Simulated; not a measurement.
```
Si Ni
1.0
     3.75358    0.00000    0.00000
    -1.87679    3.25069    0.00000
     0.00000    0.00000    4.82391
Si Ni
2 4
Direct
  0.33333 0.66667 0.75000
  0.66667 0.33333 0.25000
  0.00000 0.00000 0.00000
  0.00000 0.00000 0.50000
  0.33333 0.66667 0.25000
  0.66667 0.33333 0.75000
```

Space group P6₃/mmc; computed pressure about 32 GPa in this cell; the program warned that a starting moment wasn't kept; spin-polarised, but the moments vanished.

Level of theory: DFT, PBE, plane-wave PAW, default files, scalar-relativistic.

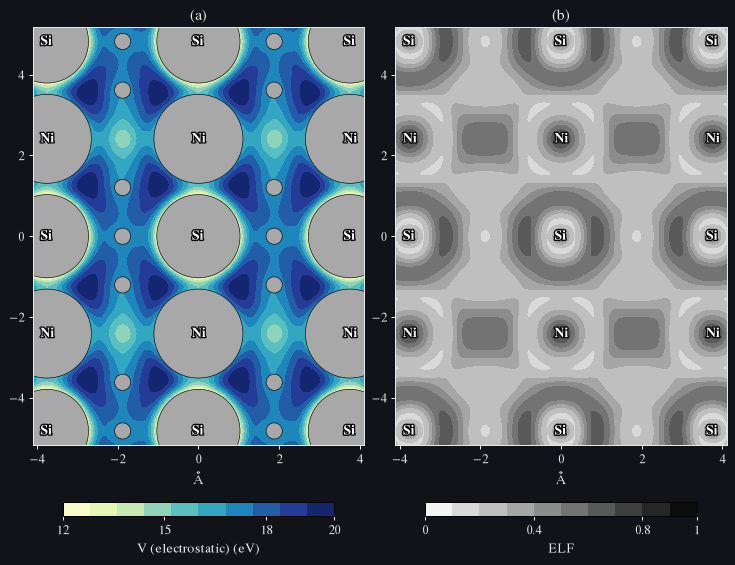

SiNi2. (a) electrostatic potential (local pseudopotential plus Hartree) felt by an electron; (b) electron localisation function on the (100) plane of the conventional cell. Grey discs cover the atomic cores in the potential map.

Core electrons are frozen (PAW), and the valence fields are smoothed inside the atomic spheres.

Question: Interpret the plot.

Answer:
- The section cuts through Si and Ni sites.
- Si–Ni (2.41 Å): the ELF peaks at about 0.60 in the valence shell of Si, 0.9 Å from its nucleus, and is about 0.40 at the midpoint.
- The features right at Ni lie inside the PAW spheres, where the map follows smoothed inner orbitals and isn't to be read closely.
- Outside the cores the potential energy rises away from the atoms and is highest about 1.4 Å from the nearest atoms; its zero is arbitrary.

Question: Metal or insulator at this level of theory?

Answer: It has no gap at the Fermi level at this level of theory.

Time and hardware: the run behind this (6 atoms in its input) took 67 s of wall time on one thread of Intel Xeon 6975P-C (Granite Rapids), with a peak memory of 1.1 GiB. Launch command: `dft run input.yaml --threads 1 --pin off --max-ram 3072MiB --backend cpu --events-out ev --progress --plain --runs-dir out`. The host was shared, so the time is rough. The program was a development build.
